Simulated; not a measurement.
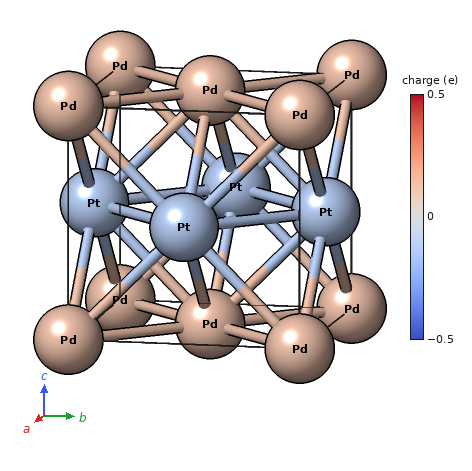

Ball-and-stick drawing of the structure, looking slightly off an axis. The simulation cell is drawn as a box. The atoms of this PdPt cell are coloured by their Bader charge.

Results below were computed with an electronic-structure code, DFT, PAW plane waves, PBEsol; the settings were a plane-wave cutoff of 420 eV, k-grid 7×7×9, Gaussian smearing of 0.25 eV, no spin polarisation.

> Summarise the charge transfer.

Most positive: Pd; most negative: Pt. Charges: about Pd +0.1 e; Pt -0.1 e. Little charge moves, as in a metallic or covalent solid.

The cell started as a generated cell, made by putting these elements into a known structure type (the compound may or may not exist in this form). The geometry was optimised with DFT, PAW plane waves, PBEsol.

Time and hardware: the run behind this (4 atoms in its input) took 41 s of wall time on 2 threads of Arm Neoverse V2. The host was shared, so the time is rough. The program was a development build.
